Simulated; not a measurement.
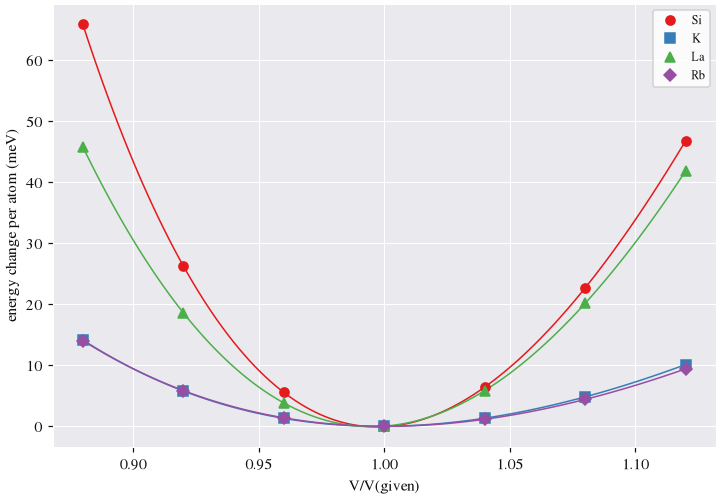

Computed with an electronic-structure code: plane-wave DFT, scalar-relativistic PAW made under PBE with cores redone for the functional, no dispersion; the given relaxed cell is scaled uniformly, energy at zero smearing counts from the unscaled cell, pressure at the given Fermi-Dirac smearing is positive in compression. Level: PBE, no spin polarisation.

```tsv
setting	value
wave cutoff	420 eV
smearing width	0.1 eV
```

Energy change per atom against V/V(given), with one curve for each element, for K, La, Rb and Si (all in space group P6_3/mmc (No. 194)).

Settings that differ: Si: k mesh 22×22×11; K: k mesh 13×13×7; La: k mesh 16×16×9; Rb: k mesh 12×12×7; V(given) differs: Si 14.39 Å³/atom, K 74.09 Å³/atom, La 37.86 Å³/atom, Rb 91.32 Å³/atom.

The fitted equilibrium volumes, smallest first, are Si 14.35, La 37.68, K 73.98, Rb 91.37 Å³/atom. The fitted bulk moduli, smallest first, are Rb 2.8, K 3.6, La 25.8, Si 85.2 GPa.

Timing: 28 timed runs behind this (PBE equation of state; inputs of 2 atoms) needed 6.1 to 17 s of wall time each (median 14 s), on one thread (processor not recorded). The program was a development build.
